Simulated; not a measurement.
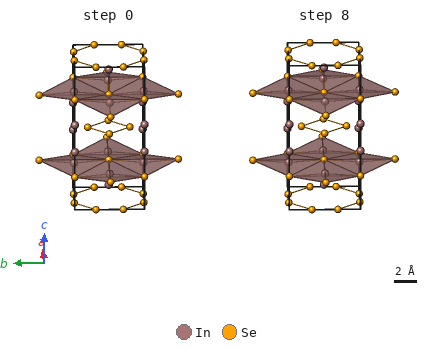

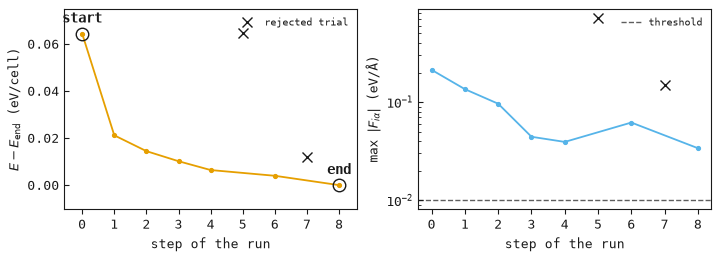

First and last geometry of a relaxation of solid In2Se3 (built on the K2Ga3-139 type type), with the history of the run. Style: polyhedral. Shown: the conventional cell (2 times the calculation's cell), from a free direction. Lengths and directions refer to the drawn axes.

Method: DFT, r2SCAN+rVV10, plane waves, PAW.

Input
```yaml
crystal:
  lattice:
    - [-3.177138552, 3.177138552, 6.8643978392]
    - [3.177138552, -3.177138552, 6.8643978392]
    - [3.177138552, 3.177138552, -6.8643978392]
  atoms:
    - { symbol: In, position: [0.4049924016, 0.4049924016, 0.0] }
    - { symbol: In, position: [0.75, 0.25, 0.5] }
    - { symbol: In, position: [0.5950075984, 0.5950075984, 0.0] }
    - { symbol: In, position: [0.25, 0.75, 0.5] }
    - { symbol: Se, position: [0.3034191612, 0.0, 0.3034191612] }
    - { symbol: Se, position: [0.2282654077, 0.2282654077, 0.0] }
    - { symbol: Se, position: [0.0, 0.3034191612, 0.3034191612] }
    - { symbol: Se, position: [0.6965808388, 0.0, 0.6965808388] }
    - { symbol: Se, position: [0.7717345923, 0.7717345923, 0.0] }
    - { symbol: Se, position: [0.0, 0.6965808388, 0.6965808388] }
kpoints:
  mp_grid: { grid: [6, 6, 6] }
hamiltonian:
  xc: r2scan
  dispersion: rvv10
scf:
  occupations: { method: fermi_dirac, width: 0.03 }
relax:
  f_tol: 0.01
  cell: {}
  max_steps: 120
```

Launched with:
```bash
dft run input.yaml --threads 4 --pin off --max-ram 4608MiB --backend cpu --events-out ev --progress --plain --runs-dir out
```

### Read the history and describe the run.

The run was cut off at its time limit before the relaxation converged, so the last structure is only a point on the way. After 6 accepted moves (8 points after the start) the energy has fallen by 64.4 meV per cell of the calculation. Largest force component: 0.21 eV/Å at the start, 0.034 eV/Å at the end. Pressure: 0.90 GPa at the start and 0.00 GPa at the end. The line search rejected the trial steps at points 5, 7 of the run, counted from 0. The largest moves relative to the cell, 0.085 Å, are those of Se5, Se7, Se8 and Se10. Se7 goes along +a. Largest moves by element: Se 0.085 Å, In 0.016 Å. The drawn cell changes as follows: a = b 6.354 → 6.488 Å (+2.1 %), c 13.729 → 13.880 Å (+1.1 %); the volume changes by +5.4 %. Near-neighbour distances that change, for instance: Se5–Se10 2.727 → 2.905 Å, Se5–Se8 2.498 → 2.380 Å, In2–Se6 3.191 → 3.253 Å, In1–Se6 2.426 → 2.406 Å. Among the angles between lasting bonds that change: Se6–In4–Se6 169.3° → 171.6°, In2–Se6–In2 169.3° → 171.6°. The space group stays I4/mmm (No. 139).

| step | E − E(0), meV/atom | largest force component, eV/Å | pressure, GPa | volume, Å³/atom | note |
| --- | --- | --- | --- | --- | --- |
| 0 | 0.00 | 0.2131 | 0.90 | 27.716 |  |
| 1 | -4.32 | 0.1355 | -0.14 | 28.995 |  |
| 2 | -5.00 | 0.0963 | -0.07 | 28.844 |  |
| 3 | -5.42 | 0.0444 | 0.05 | 28.806 |  |
| 4 | -5.80 | 0.0393 | 0.07 | 28.907 |  |
| 5 | 0.02 | 0.7207 | 0.55 | 29.493 | rejected |
| 6 | -6.04 | 0.0620 | -0.03 | 29.044 |  |
| 7 | -5.23 | 0.1480 | -0.08 | 29.602 | rejected |
| 8 | -6.44 | 0.0340 | 0.00 | 29.214 |  |

Time and hardware: the r2SCAN+rVV10 relaxation behind this (10 atoms in its input) was stopped at its time limit after 7.6 min of wall time on 4 threads of AMD EPYC (Zen 3), with a peak memory of 2.9 GiB. The host was shared with other jobs. The program was a development build.
